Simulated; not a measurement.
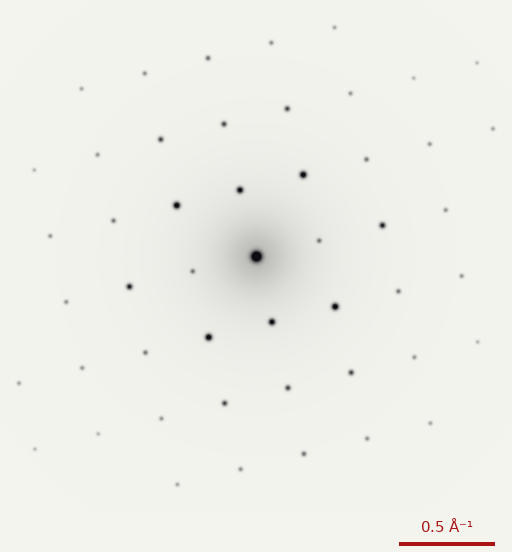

Kinematic zone-axis pattern, calculated for 200 keV electrons with B = 1 Å².

Phase: Al₃Cu₂, space group R32 (No. 155), a = 5.59 Å, c = 8.74 Å (hexagonal axes). Structure: the end point of a relaxation with the program, DFT r2SCAN, scalar-relativistic, plane waves, PAW; the starting structure was generated, so it need not be a known form of this composition.

> Which low-index zone axis gives this pattern?

The spots form a rectangular net whose two shortest vectors correspond to d = 2.91 Å and 2.79 Å, 90.0° apart. They index as 0 0 3 and 1 -2 0, so the zone axis is [210] (or an equivalent direction of <210>).

> List the strongest reflections.

Strongest reflections with d > 0.80 Å, one of each family (|F|² from tabulated Gaussian fits of the electron scattering factors, times a small damping for the curvature of the Ewald sphere):

```tsv
hkl	d (Å)	I (strongest = 100)
1 -2 3	2.017	100
1 -2 0	2.794	72
0 0 6	1.457	42
2 -4 3	1.260	20
2 -4 0	1.397	19
3 -6 0	0.931	8
```

Run time: the r2SCAN cell relaxation behind this (5 atoms in its input) needed 4.9 min on one thread of Arm Neoverse V2, with a peak memory of 0.75 GiB. The host was shared with other jobs. The program was a development build.
